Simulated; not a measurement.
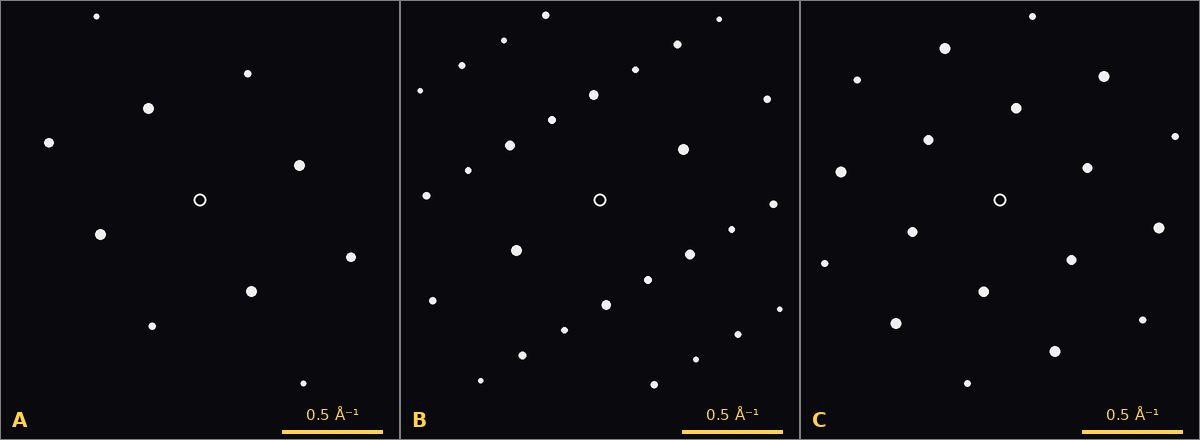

Simulated selected-area electron diffraction patterns (300 kV, kinematic approximation, thin crystal, B = 0.5 Å² for all atoms).

All three come from Cu, space group P6_3/mmc (No. 194), a = 2.48 Å, c = 4.10 Å (hexagonal axes). Structure: coordinates from a relaxation with DFT, PAW plane waves, lda, spin-orbit; the starting structure was generated, so it need not be a known form of this composition.

Assign the zone axes [001], [100], [211] to A, B and C.

Answer. A is [211]: centred rectangular net of 0 1 -1 at d = 1.90 Å and -1 1 1 at d = 1.90 Å, at 79.8°. B is [100]: rectangular net of 0 0 1 (itself extinct) at d = 4.10 Å and 0 1 0 at d = 2.15 Å, at 90.0°. C is [001]: hexagonal net of 1 -1 0 at d = 2.15 Å and 1 0 0 at d = 2.15 Å, at 60.0°.

Cost: the run behind this (2 atoms in its input) took 40 s (wall time) on 2 threads of Intel Xeon 6975P-C (Granite Rapids), with a peak memory of 0.53 GiB. The host was shared, so the time is rough. The program was a development build.
